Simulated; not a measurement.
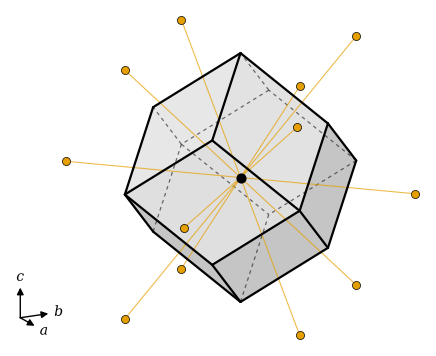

For ThAs, the input geometry of an electronic-structure calculation (not necessarily at equilibrium): the Wigner–Seitz cell of the crystal's lattice, with lines to the lattice points that define its faces. Symmetry computed with spglib at a tolerance of 0.002 Å; standard conventional cell.

a = 6.127 Å, b = 6.127 Å, c = 6.127 Å, α = 90.00°, β = 90.00°, γ = 90.00°; space group Fm-3m, No. 225.

**What is the cell's combinatorial type?**

A rhombic dodecahedron: 12 faces (12 with 4 edges), 24 edges, 14 vertices. Its volume is that of the primitive cell, 57.5 Å³.

**Which lattice vectors do the faces bisect?**

| example | length (Å) | faces | edges of each | area (Å²) |
| --- | --- | --- | --- | --- |
| 1/2 a + 1/2 b | 4.33 | 12 | 4 | 6.6 |

A run of the PBE single point behind this (2 atoms in its input) took 1.2 s of wall time on 2 threads (processor not recorded). The program was a development build.
